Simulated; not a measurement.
Run report: SnS2, band-structure calculation (part 2 of 2)

SnS2 (P-3m1, 3 atoms in the cell); DFT, r2SCAN with spin-orbit coupling, plane waves, PAW; cutoff 500 eV, 12×12×4 k-mesh, fixed occupations. The structure was built on a prototype by a generator. The geometry comes from this level: r2scan-rvv10 (a point of a series of strains). It belongs to a series of runs on one base structure; here: epitaxial_xy strain +1.0%.

Geometry of the input (Å; fractional positions):
```
3.6974  0.0000  0.0000
-1.8487  3.2020  0.0000
0.0000  0.0000  5.9155
Sn 0.0000  0.0000  0.0000
S  0.3333  0.6667  0.2454
S  0.6667  0.3333  0.7546
```

### File rho_z.tsv, continued
```
2.497645	8.465658e-2	0.000000e0	0.000000e0	0.000000e0	0.000000e0
2.629100	6.131180e-2	0.000000e0	0.000000e0	0.000000e0	0.000000e0
2.760555	4.695110e-2	0.000000e0	0.000000e0	0.000000e0	0.000000e0
2.892010	4.016083e-2	0.000000e0	0.000000e0	0.000000e0	0.000000e0
3.023465	4.016083e-2	0.000000e0	0.000000e0	0.000000e0	0.000000e0
3.154920	4.695110e-2	0.000000e0	0.000000e0	0.000000e0	0.000000e0
3.286375	6.131180e-2	0.000000e0	0.000000e0	0.000000e0	0.000000e0
3.417830	8.465658e-2	0.000000e0	0.000000e0	0.000000e0	0.000000e0
3.549285	1.184530e-1	0.000000e0	0.000000e0	0.000000e0	0.000000e0
3.680740	1.624216e-1	0.000000e0	0.000000e0	0.000000e0	0.000000e0
3.812195	2.120859e-1	0.000000e0	0.000000e0	0.000000e0	0.000000e0
3.943651	2.586335e-1	0.000000e0	0.000000e0	0.000000e0	0.000000e0
4.075106	2.931527e-1	0.000000e0	0.000000e0	0.000000e0	0.000000e0
4.206561	3.131232e-1	0.000000e0	0.000000e0	0.000000e0	0.000000e0
4.338016	3.247317e-1	0.000000e0	0.000000e0	0.000000e0	0.000000e0
4.469471	3.373776e-1	0.000000e0	0.000000e0	0.000000e0	0.000000e0
4.600926	3.551081e-1	0.000000e0	0.000000e0	0.000000e0	0.000000e0
4.732381	3.734045e-1	0.000000e0	0.000000e0	0.000000e0	0.000000e0
4.863836	3.847496e-1	0.000000e0	0.000000e0	0.000000e0	0.000000e0
4.995291	3.886399e-1	0.000000e0	0.000000e0	0.000000e0	0.000000e0
5.126746	3.981695e-1	0.000000e0	0.000000e0	0.000000e0	0.000000e0
5.258201	4.380986e-1	0.000000e0	0.000000e0	0.000000e0	0.000000e0
5.389656	5.342679e-1	0.000000e0	0.000000e0	0.000000e0	0.000000e0
5.521111	6.958251e-1	0.000000e0	0.000000e0	0.000000e0	0.000000e0
5.652566	8.958182e-1	0.000000e0	0.000000e0	0.000000e0	0.000000e0
5.784021	1.067827e0	0.000000e0	0.000000e0	0.000000e0	0.000000e0
```

### File v_z.tsv
```
# z_ang	v_es[eV]	v_tot[eV]	b_x[eV]	b_y[eV]	b_z[eV]
# format = dft-planar-average/11
# xc	r2scan
# density_cutoff_ev	2000
# datasets	Sn=:simpson_from_first_knot:soft:shift=0	S=:simpson_from_first_knot:soft:shift=0
# lattice	3.697362355	0.000000000	0.000000000
# lattice	-1.848681177	3.202009726	0.000000000
# lattice	0.000000000	0.000000000	5.915475757
# sites	3
# site	50	0.000000000	0.000000000	0.000000000
# site	16	0.000000000	2.134673151	1.451768550
# site	16	1.848681177	1.067336575	4.463707207
0.000000	5.165290e0	-8.509716e0	0.000000e0	0.000000e0	0.000000e0
0.131455	4.861383e0	-8.732481e0	0.000000e0	0.000000e0	0.000000e0
0.262910	4.074099e0	-9.258429e0	0.000000e0	0.000000e0	0.000000e0
0.394365	3.105590e0	-9.775170e0	0.000000e0	0.000000e0	0.000000e0
0.525820	2.279936e0	-1.008500e1	0.000000e0	0.000000e0	0.000000e0
0.657275	1.699190e0	-1.031981e1	0.000000e0	0.000000e0	0.000000e0
0.788730	1.307989e0	-1.050270e1	0.000000e0	0.000000e0	0.000000e0
0.920185	1.098318e0	-1.068520e1	0.000000e0	0.000000e0	0.000000e0
1.051640	1.061393e0	-1.070008e1	0.000000e0	0.000000e0	0.000000e0
1.183095	1.147306e0	-1.055219e1	0.000000e0	0.000000e0	0.000000e0
1.314550	1.369456e0	-1.028282e1	0.000000e0	0.000000e0	0.000000e0
1.446005	1.735793e0	-9.687108e0	0.000000e0	0.000000e0	0.000000e0
1.577460	2.251225e0	-8.818029e0	0.000000e0	0.000000e0	0.000000e0
1.708915	3.000886e0	-7.557201e0	0.000000e0	0.000000e0	0.000000e0
1.840370	4.132602e0	-5.879453e0	0.000000e0	0.000000e0	0.000000e0
1.971825	5.738522e0	-3.657459e0	0.000000e0	0.000000e0	0.000000e0
2.103280	7.615221e0	-1.071264e0	0.000000e0	0.000000e0	0.000000e0
2.234735	9.317214e0	1.377175e0	0.000000e0	0.000000e0	0.000000e0
2.366190	1.052324e1	3.328160e0	0.000000e0	0.000000e0	0.000000e0
2.497645	1.127278e1	4.767279e0	0.000000e0	0.000000e0	0.000000e0
2.629100	1.174274e1	5.850472e0	0.000000e0	0.000000e0	0.000000e0
2.760555	1.201885e1	6.647407e0	0.000000e0	0.000000e0	0.000000e0
2.892010	1.214621e1	7.213731e0	0.000000e0	0.000000e0	0.000000e0
3.023465	1.214621e1	7.213731e0	0.000000e0	0.000000e0	0.000000e0
3.154920	1.201885e1	6.647407e0	0.000000e0	0.000000e0	0.000000e0
3.286375	1.174274e1	5.850472e0	0.000000e0	0.000000e0	0.000000e0
3.417830	1.127278e1	4.767279e0	0.000000e0	0.000000e0	0.000000e0
3.549285	1.052324e1	3.328160e0	0.000000e0	0.000000e0	0.000000e0
3.680740	9.317214e0	1.377175e0	0.000000e0	0.000000e0	0.000000e0
3.812195	7.615221e0	-1.071264e0	0.000000e0	0.000000e0	0.000000e0
3.943651	5.738522e0	-3.657459e0	0.000000e0	0.000000e0	0.000000e0
4.075106	4.132602e0	-5.879453e0	0.000000e0	0.000000e0	0.000000e0
4.206561	3.000886e0	-7.557201e0	0.000000e0	0.000000e0	0.000000e0
4.338016	2.251225e0	-8.818029e0	0.000000e0	0.000000e0	0.000000e0
4.469471	1.735793e0	-9.687108e0	0.000000e0	0.000000e0	0.000000e0
4.600926	1.369456e0	-1.028282e1	0.000000e0	0.000000e0	0.000000e0
4.732381	1.147306e0	-1.055219e1	0.000000e0	0.000000e0	0.000000e0
4.863836	1.061393e0	-1.070008e1	0.000000e0	0.000000e0	0.000000e0
4.995291	1.098318e0	-1.068520e1	0.000000e0	0.000000e0	0.000000e0
5.126746	1.307989e0	-1.050270e1	0.000000e0	0.000000e0	0.000000e0
5.258201	1.699190e0	-1.031981e1	0.000000e0	0.000000e0	0.000000e0
5.389656	2.279936e0	-1.008500e1	0.000000e0	0.000000e0	0.000000e0
5.521111	3.105590e0	-9.775170e0	0.000000e0	0.000000e0	0.000000e0
5.652566	4.074099e0	-9.258429e0	0.000000e0	0.000000e0	0.000000e0
5.784021	4.861383e0	-8.732481e0	0.000000e0	0.000000e0	0.000000e0
```

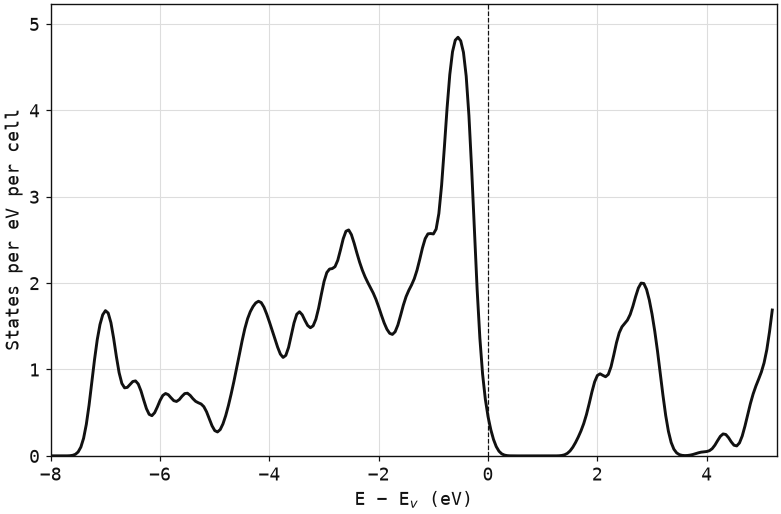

Density of states (the curve is built from the levels of the k mesh with Gaussians 0.3 eV wide, which also blur the band edges), with energies from the valence-band top. There is a gap of 1.68 eV on the k-point mesh. Small ripples come from the finite k-point mesh.

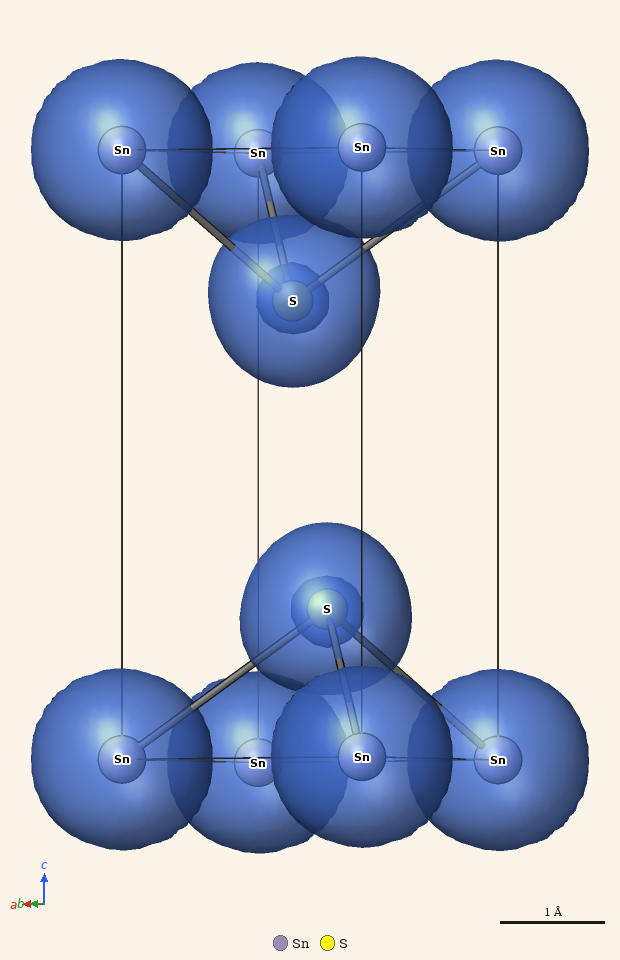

Isosurface of the valence charge density (pseudo) at 0.8 e/Å³ (blue), seen at an oblique angle. Sticks mark near contacts. The outline is the cell set on symmetry axes. At this value the density breaks into separate islands; it holds about 55 % of the electrons treated as valence (semicore included). It is pinched off along the Sn–S (2.58 Å) contacts. On the grid the lowest density along these lines, outside the cores, is 0.43 e/Å³ (Sn–S, 2.58 Å). The plotted fields are those of the smooth pseudo-waves, so they aren't physical inside the PAW spheres.

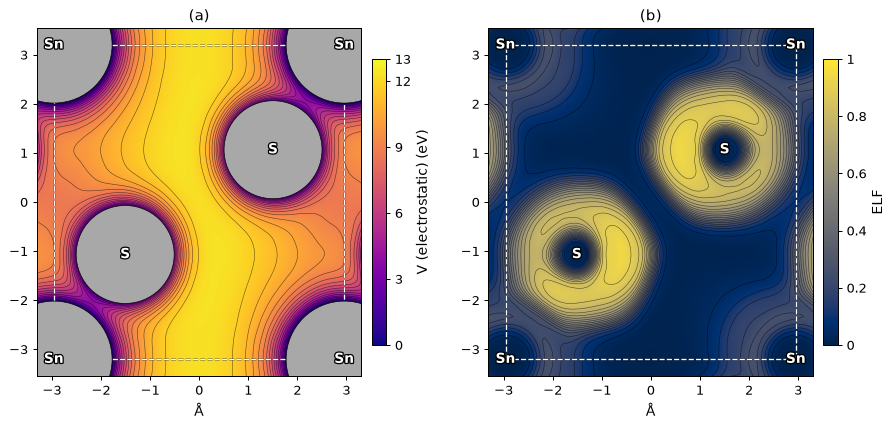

(a) electrostatic potential energy of an electron; (b) ELF on the (110) plane of the conventional cell. Grey discs, where drawn, cover atomic cores. Atoms in the plane: Sn and S. Sn–S (2.58 Å): the ELF is about 0.60 at the midpoint. Outside the cores the potential energy rises away from the atoms and is highest about 1.9 Å from the nearest atoms; outside the discs it spans about 12 eV, and its zero is arbitrary.

Run time: the run behind this (3 atoms in its input) took 11 s (wall time) on one NVIDIA H100 GPU, with 2 threads of AMD EPYC 7R13 (Zen 3). The host was shared with other jobs. The program was a development build.
